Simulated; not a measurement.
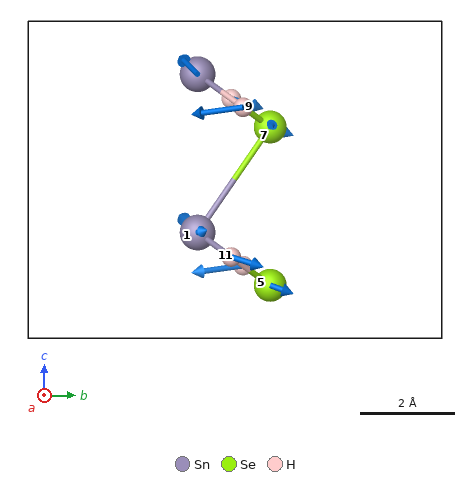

This is a relaxation of a wire of composition SnHSe. The starting structure is drawn; blue arrows show the displacements (the part carried along by the change of the cell is left out), magnified 3 times.

A ball-and-stick model of the cell of the calculation, with the vacuum cut short, seen along the a axis.

Case: armchair ribbon, 4 formula units a period, edges capped with H.

All numbers below come from DFT PBE, scalar-relativistic, plane waves, PAW.

Input
```yaml
crystal:
  lattice:
    - [17.3, 0.0, 0.0]
    - [0.0, 10.9, 0.0]
    - [0.0, 0.0, 6.7797015376]
  atoms:
    - { symbol: Sn, position: [0.5565644871, 0.4286591373, 0.3333333333] }
    - { symbol: Sn, position: [0.6696934613, 0.4286591373, 0.8333333333] }
    - { symbol: Sn, position: [0.3303065387, 0.4286591373, 0.3333333333] }
    - { symbol: Sn, position: [0.4434355129, 0.4286591373, 0.8333333333] }
    - { symbol: Se, position: [0.6696934613, 0.5713408627, 0.1666666667] }
    - { symbol: Se, position: [0.4434355129, 0.5713408627, 0.1666666667] }
    - { symbol: Se, position: [0.5565644871, 0.5713408627, 0.6666666667] }
    - { symbol: Se, position: [0.3303065387, 0.5713408627, 0.6666666667] }
    - { symbol: H, position: [0.7406223689, 0.5181168468, 0.7288376931] }
    - { symbol: H, position: [0.2593776311, 0.5181168468, 0.2288376931] }
    - { symbol: H, position: [0.7303129346, 0.4948857273, 0.2559739871] }
    - { symbol: H, position: [0.2696870654, 0.4948857273, 0.7559739871] }
basis:
  ecutwfc: 420
kpoints:
  mp_grid: { grid: [1, 1, 5] }
hamiltonian:
  xc: pbe
scf:
  occupations: { method: gaussian, width: 0.05 }
output:
  forces: true
  stress: true
  eigenvalues: true
  populations: true
  write_density: true
  write_potential: true
  elf: true
  volumetric_format: npy
relax:
  adjacent_minimum: "off"
  f_tol: 0.02
  max_steps: 45
  cell: { fix: [a, b, alpha, beta, gamma], stress_tol: 0.03 }
```

Launched with:
```bash
dft run input.yaml --threads 4 --pin off --max-ram 11264MiB --backend cpu --events-out ev --progress --plain --runs-dir out
```

**Describe the change and its energy.**

The energy falls by 0.146 eV per cell of the calculation in 9 accepted moves (11 points after the start). Largest force component: 0.88 eV/Å at the start, 0.0098 eV/Å at the end. The line search rejected the trial step at point 1 of the run, counted from 0. The SCF was repeated once at an unchanged geometry on a basis and grid sized afresh for the cell, which shifted the energy by 0.9 meV per cell of the calculation at most. The largest moves relative to the centre of the atoms, 0.40 Å, are those of H9 and H10. Largest moves by element: H 0.40 Å, Sn 0.33 Å, Se 0.18 Å. Along the periodic axis the drawn cell goes c 6.780 → 6.851 Å (+1.0 %). Near-neighbour distances that change, for instance: Sn2–H9 1.720 → 1.791 Å, Sn2–Se5 2.743 → 2.812 Å, Sn1–Se5 2.743 → 2.802 Å, Sn1–Se6 2.743 → 2.715 Å. Bond angles that change, for instance: Sn1–Se5–Sn2 91.0° → 82.2°, Sn2–Se7–Sn4 91.0° → 85.7°, Se5–Sn1–Se7 91.0° → 94.3°.

The PBE cell relaxation behind this (12 atoms in its input) took 1.9 min (wall time) on 4 threads of Arm Neoverse V2, with a peak memory of 1.7 GiB. The host was shared with other jobs. The program was a development build.
